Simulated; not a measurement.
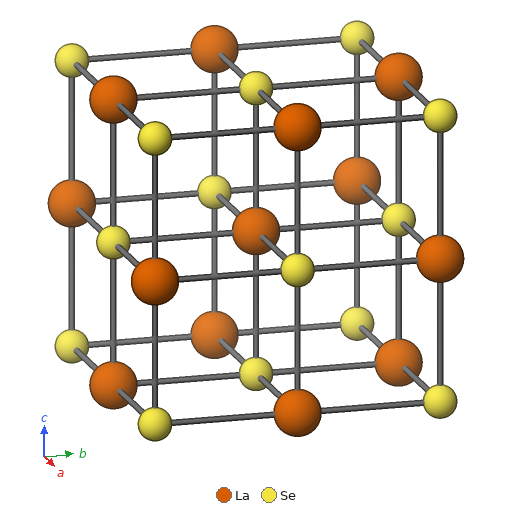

System: LaSe, space group Fm-3m (No. 225) (cell built by us, not taken from a database). The picture shows the conventional cell.

Starting cell:
```xyz
2
Lattice="0.0000 3.0098 3.0098 3.0098 0.0000 3.0098 3.0098 3.0098 0.0000" Properties=species:S:1:pos:R:3 pbc="T T T"
La    3.0098    3.0098    3.0098
Se    0.0000    0.0000    0.0000
```

How it was computed, with an electronic-structure code: plane-wave density functional theory, PAW datasets, Methfessel-Paxton smearing 0.2 eV: resistivity and Hall coefficient from the Boltzmann equation with scattering by harmonic phonons alone, displaced supercell. Level: PBEsol, no spin polarisation.

PAW set soft_2; wave cutoff 420 eV; k mesh 10×10×10; supercell (2, 2, 2); fine mesh 20×20×20.

The resistivity zz equals the resistivity xx.

What does the calculation give for the resistivity xx and Hall coefficient against temperature? The temperature takes the values 50, 100, 200, 300, 500 K.

The resistivity xx rises from 1.4 μΩ·cm at temperature 50 K to 30.3 μΩ·cm at 500 K. The Hall coefficient goes from −34.02 ×10⁻¹¹ m³/C at temperature 50 K to −32.29 ×10⁻¹¹ m³/C at 500 K, not monotonically, with a high of −31.61 ×10⁻¹¹ m³/C at 200 K. The transport lambda xx is 0.441. The transport lambda zz is 0.441. The plasma energy xx is 5.41 eV.

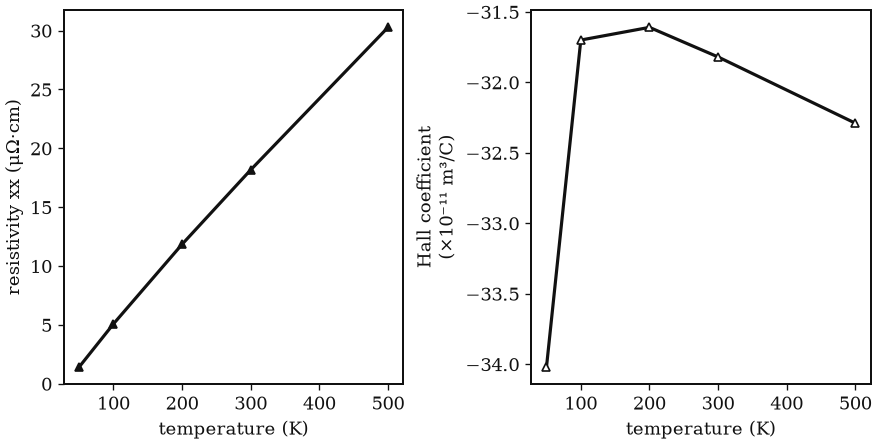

Note: no spin-orbit coupling, which matters for these elements; not converged in the fine mesh; small supercell, couplings not converged in it.

Cost: the PBEsol phonon run behind this took 62 s (wall time) on 8 threads of Arm Neoverse V2, with a peak memory of 3 GiB. Command: `dft run input.yaml --threads 8 --pin off --max-ram 15360MiB --backend cpu --events-out ev --progress --plain --runs-dir out`. The host was shared with other jobs. The program was a development build.
